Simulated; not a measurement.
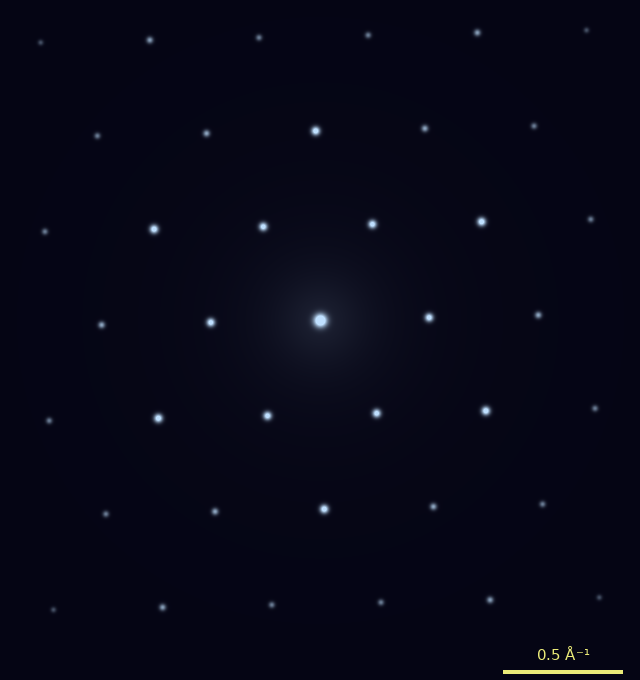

The pattern is a kinematic simulation for 100 kV electrons (no multiple scattering; isotropic B = 0.8 Å²).

Phase: Ni, space group P6_3/mmc (No. 194), a = 2.507 Å, c = 4.120 Å (hexagonal axes). Structure: the end point of a relaxation with DFT, RPBE, plane waves (420 eV) with PAW, scalar-relativistic; the starting structure was generated, so it need not be a known form of this composition.

```
Ni
1.0
     2.50661    0.00000    0.00000
    -1.25331    2.17079    0.00000
     0.00000    0.00000    4.12037
Ni
2
Direct
  0.33333 0.66667 0.25000
  0.66667 0.33333 0.75000
```

Question: Which low-index zone axis gives this pattern?

Answer: The spots form a hexagonal net with both shortest vectors at d = 2.17 Å, 60.0° apart. They index as 1 -1 0 and 1 0 0, so the zone axis is [001].

Run time: the RPBE relaxation behind this (2 atoms in its input) took 7.7 s of wall time on 2 threads of Arm Neoverse V2. The host was shared, and the program was a development build.
